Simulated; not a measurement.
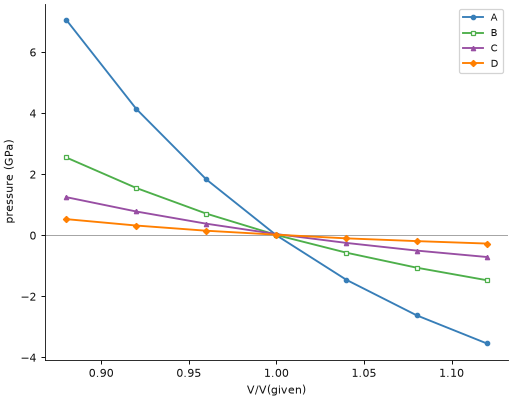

The plot gives the computed pressure against V/V(given), with one curve for each element, for Ba, Bi, Ca and K (all in space group P6_3/mmc (No. 194)). The labels are replaced by letters.

Computed with an electronic-structure code: plane-wave DFT, scalar-relativistic PAW made under PBE with cores redone for the functional, no dispersion; the given relaxed cell is scaled uniformly, energy at zero smearing counts from the unscaled cell, pressure at the given Fermi-Dirac smearing is positive in compression. Level: BLYP, no spin polarisation.

```
       setting   value
   wave cutoff  420 eV
smearing width  0.1 eV
```

Q: Which letter stands for which compound?

A: A: Bi; B: Ca; C: Ba; D: K.

Cost: 28 timed runs behind this (BLYP equation of state; inputs of 4 atoms) took 3.3 to 7.5 s of wall time each (median 5.1 s), on 2 threads of Arm Neoverse V1 (where recorded). Some hosts were shared with other jobs. The program was a development build.
